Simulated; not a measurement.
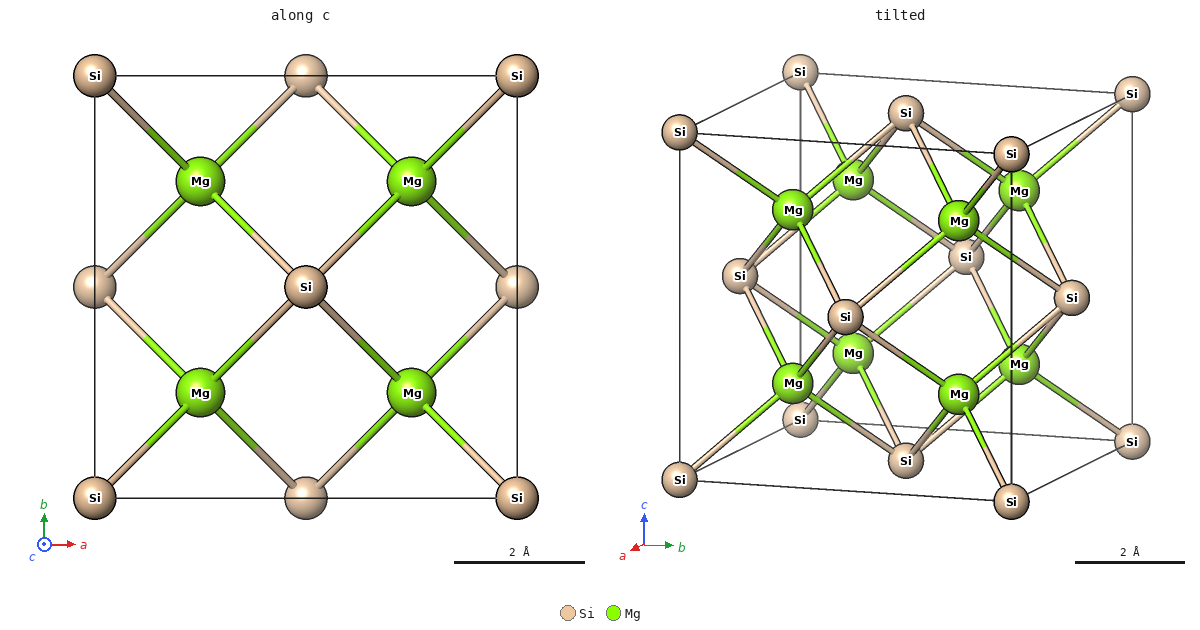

View along the c axis and slightly off an axis, drawn as a ball-and-stick model. One conventional unit cell is framed, with atoms on its boundary repeated.

Mg2Si, space group Fm-3m (No. 225), a = 6.53 Å, b = 6.53 Å, c = 6.53 Å, α = 90.00°, β = 90.00°, γ = 90.00°.

Computational set-up: DFT, r2SCAN, plane waves, PAW, a 500 eV plane-wave basis, k-points about 0.21 Å⁻¹ apart, no spin polarisation.

Is the electronic structure metallic or gapped?

Answer. A semiconductor at this level, with a gap of 0.53 eV, indirect; the smallest direct gap is 1.95 eV.

What pressure does the calculation give for this cell?

Answer. The computed pressure is -4.3 GPa (stretched: it would shrink).

The cell started as a structure type filled with these elements by a generator (whether the compound takes this form wasn't checked). The cell was then strained or its atoms displaced on purpose. The program was used for an electronic-structure calculation on it.

At this level of theory the cell isn't at rest (stretched, at -4 GPa), so its distances can differ from those at equilibrium, the more so the softer the solid.

The r2SCAN single point behind this (3 atoms in its input) needed 2.1 s on 2 threads of AMD EPYC 7R13 (Zen 3), with a peak memory of 0.73 GiB. Launch command: `dft run input.yaml --threads 2 --pin off --max-ram 20275MiB --backend cpu --events-out ev --progress --plain --runs-dir out`. The host was shared, so the time is rough. The program was a development build.
